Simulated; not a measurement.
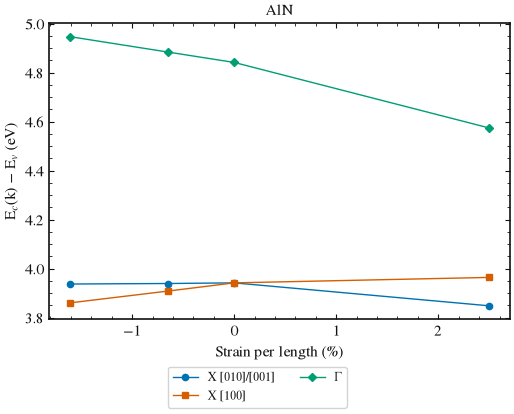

Lowest conduction level at each named k point, counted from the valence-band top at Γ.

System: zincblende AlN, space group F-43m (No. 216), 2 atoms in the primitive cell, relaxed with r2SCAN; unstrained, cubic a = 4.370 Å. The cell is strained along x with the other two lengths held; symmetry fixes the atoms. Points keep the names of the unstrained cell; those that the strain makes unlike carry their directions on the cubic axes x, y, z. Computed with an electronic-structure code: r2SCAN, built-in PAW set, no spin polarisation, no spin-orbit coupling, 10×10×10 k mesh, 500 eV cutoff.

> How does the strain split the X points of the conduction band?

Unstrained, the X points are equivalent. At +2.5 % the lowest conduction level is 3.85 eV at X [010]/[001] and 3.96 eV at X [100] above the valence top, a splitting of 0.12 eV, or 46 meV for each 1 % of strain on average.

The values:
| strain | X [010]/[001] (eV) | X [100] (eV) | Γ (eV) |
| --- | --- | --- | --- |
| −1.61 % | 3.94 | 3.86 | 4.95 |
| −0.65 % | 3.94 | 3.91 | 4.88 |
| 0 % | 3.94 | 3.94 | 4.84 |
| +2.5 % | 3.85 | 3.96 | 4.57 |

The strain splits the threefold valence top at Γ, and levels count from its highest part. The PAW data sets were made with another functional. LDA, GGA and most meta-GGA functionals understate gaps. The usual form of AlN is wurtzite.

Timing: 4 timed runs behind this (r2SCAN single point; inputs of 2 atoms) took 1.6 to 2.6 s of wall time each, on 2 to 4 threads (processor not recorded). Launch command of the longest: `dft run input.yaml --threads 2 --pin off --max-ram 2211MiB --backend cpu --events-out ev --progress --plain --runs-dir out`. The program was a development build.
